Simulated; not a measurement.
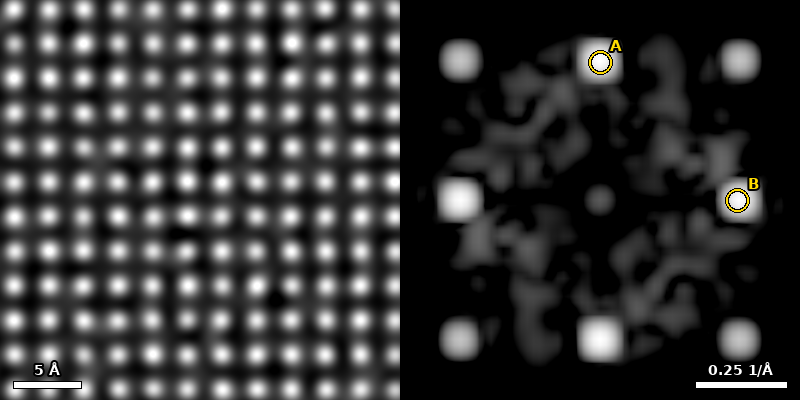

Z-contrast image of In (Im-3m, No. 229) along [001]. Simulated incoherent Z contrast: every atom adds Z^1.7 spread by a probe of 1.30 Å full width; channelling and multiple scattering are left out. The probe carries 25 % of its weight in a tail 2.5 times as wide. The speckle of an amorphous layer was added. Atomic positions: coordinates from a relaxation with DFT, PAW plane waves, lda, spin-orbit; the starting structure was generated, so it need not be a known form of this composition.

The right panel is the modulus of the image's Fourier transform on a logarithmic scale.

a = 3.672 Å, b = 3.672 Å, c = 3.672 Å, α = 90.00°, β = 90.00°, γ = 90.00°

Index the marked spots and give their plane spacings (the zone axis points at the viewer; indices equivalent by symmetry, or all signs reversed, are as good).

Answer. A: (1 -1 0), d = 2.60 Å; B: (-1 -1 0), d = 2.60 Å. A and B enclose 90°, and every spot obeys the zone law hu + kv + lw = 0 for [001].

The run behind this took 18 s of wall time on 2 threads of Arm Neoverse V1, with a peak memory of 0.41 GiB. The command was `dft run input.yaml --threads 2 --pin off --max-ram 3584MiB --backend cpu --events-out ev --progress --plain --runs-dir out`. The host was shared, so the time is rough. The program was a development build.
